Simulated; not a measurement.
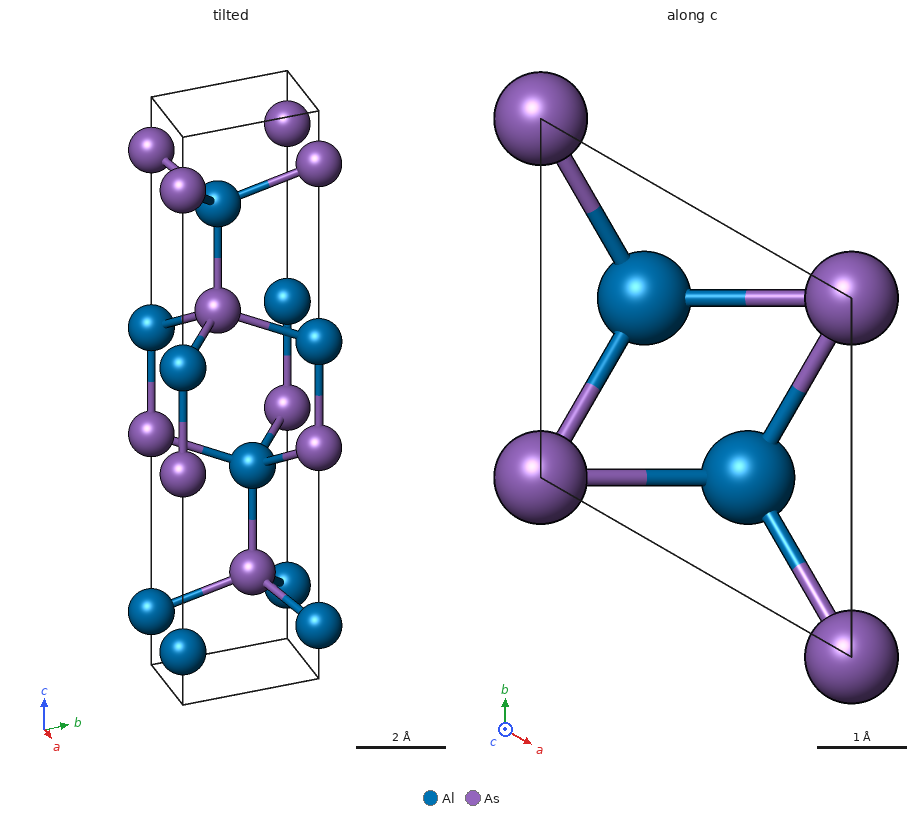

Ball-and-stick representation of a periodic structure, projected slightly off an axis and along the c axis. The parallelepiped is the conventional unit cell. Cell: a = 4.05 Å, b = 4.05 Å, c = 13.26 Å, α = 90.00°, β = 90.00°, γ = 120.00°.

The cell started as a structure type filled with these elements by a generator (whether the compound takes this form wasn't checked). Earlier steps of the study may have refined or changed the cell and positions. The program was used for an electronic-structure calculation on it.

> Describe the crystal.

The stoichiometry is AlAs. Space group: P6_3mc (No. 186). Lattice: primitive hexagonal. Content of the cell: 4 Al, 4 As (Z = 4). Around each Al lie four As in a tetrahedral arrangement at about 2.5 Å. Each As atom has four Al in a tetrahedral arrangement at about 2.5 Å around it. The bonds build a three-dimensional framework.

The calculation: DFT PBE, scalar-relativistic, plane waves, PAW, with plane waves to 420 eV, a 12×12×2 mesh of k-points, Gaussian smearing of 0.02 eV, no spin polarisation.

> Is the electronic structure metallic or gapped?

A semiconductor at this level, with a gap of 1.65 eV, indirect.

> How are the electrons shared out in a Bader analysis?

Al +1.95 e; As -1.95 e.

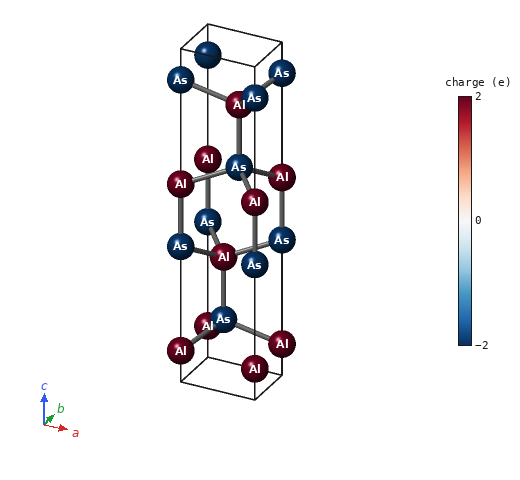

The atoms coloured by those charges. The run's cell of 8 atoms is drawn.

> Does this geometry sit at a stationary point of the energy?

Yes. All forces vanish to within 0.01 eV/Å. The pressure is 0.0 GPa, close to zero.

Run time: the PBE single point behind this (8 atoms in its input) took 6.3 min (wall time) on one thread of Intel Xeon at 2.5 GHz (Skylake/Cascade Lake), with a peak memory of 0.97 GiB. Command: `dft run input.yaml --threads 1 --pin off --max-ram 2560MiB --backend cpu --events-out ev --progress --plain --runs-dir out`. The host was shared, so the time is rough. The program was a development build.
